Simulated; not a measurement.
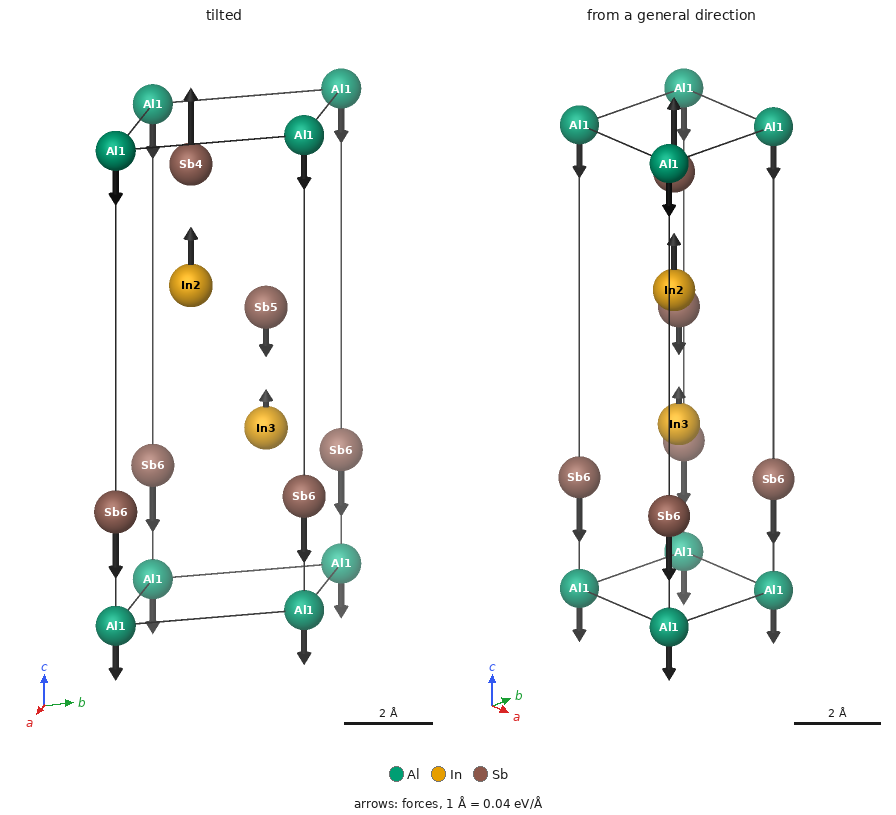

Crystal structure, spheres-only style, seen slightly off an axis and from a general direction. The frame is the simulation cell; atoms at its boundary are shown with their periodic copies. The arrows are the computed forces on the atoms.

System: AlIn$_{2}$Sb$_{3}$. The numbers come from DFT, PBE with spin-orbit coupling, plane waves, PAW, using a cutoff energy of 420 eV, k-point mesh 6×6×2, Fermi-Dirac smearing of 0.02 eV, no moments seeded, so the run stays non-magnetic, spinor wavefunctions.

Question: Is the structure at rest?

Answer: No. The atoms still feel forces of up to about 0.054 eV/Å, above a usual threshold of 0.01 to 0.03 eV/Å.

Question: Which atom is furthest from force balance?

Answer: Sb4, about 0.054 eV/Å.

The structure was taken from a structure type filled with these elements by a generator (whether the compound takes this form wasn't checked). Earlier steps of the study, as a rule a relaxation of our own, may have changed the cell and positions, so they can lie some per cent off the listed ones. The program was used for an electronic-structure calculation on it.

Timing: the run behind this (6 atoms in its input) took 22 s of wall time on 4 threads of Intel Xeon Platinum 8488C (Sapphire Rapids), with a peak memory of 1.8 GiB. Command: `dft run input.yaml --threads 4 --pin off --max-ram 6451MiB --backend cpu --events-out ev --progress --plain --runs-dir out`. The host was shared, so the time is rough. The program was a development build.
